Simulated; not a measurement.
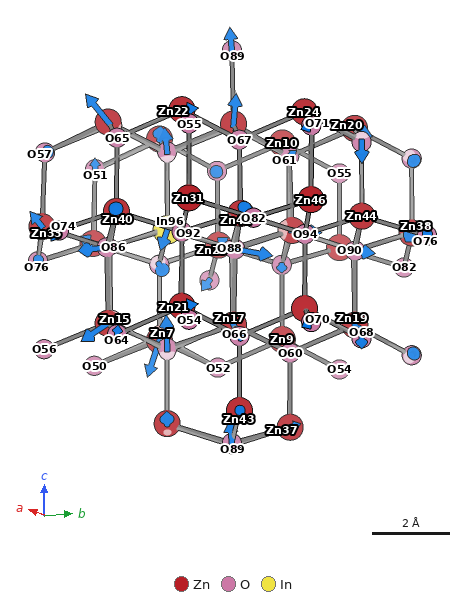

A relaxation of a defect cell of composition Zn47O48In (cell charge +1). The starting structure is drawn faded, the final one solid; blue arrows show the displacements, 10 times their true length.

Style: ball-and-stick. Shown: the atoms within 5.8 Å of the atom that moves most (axes of the cell of the calculation), from a free direction.

Computed with an electronic-structure code, DFT, PBEsol, PAW, plane waves. Set-up: plane-wave cutoff 420 eV; k-point mesh 1 × 1 × 1; mesh shifted by (0.25, 0.25, 0.25); no spin polarisation; atoms relaxed in a fixed cell; force threshold 0.03 eV/Å; at most 80 steps.

### What did the optimiser do to the structure, and how much energy did it gain?

The largest move is that of an O atom, 0.12 Å roughly along [0 3 −1]. By element the largest moves are O 0.12 Å, Zn 0.12 Å, In 0.07 Å. The lattice vectors keep their values. Near-neighbour distances that change, for instance: In–O 1.942 → 2.076 Å, In–O 1.928 → 2.058 Å, In–O 1.965 → 2.057 Å, O–Zn 1.934 → 2.007 Å. Bond angles that change, for instance: Zn–O–Zn 107.4° → 114.2°, Zn–O–Zn 110.7° → 104.3°, O–Zn–O 111.8° → 106.3°. After 4 geometry steps the energy has fallen by 1.209 eV per cell of the calculation. The largest force component goes from 2.1 to 0.023 eV/Å. The run took 7.9 s on 1 × NVIDIA GB300 Max-Q with 8 threads of Arm Neoverse-V2, peak memory 2.3 GiB.

Limits of the set-up: the cell is charged, on a uniform background, and energies carry no finite-size correction.
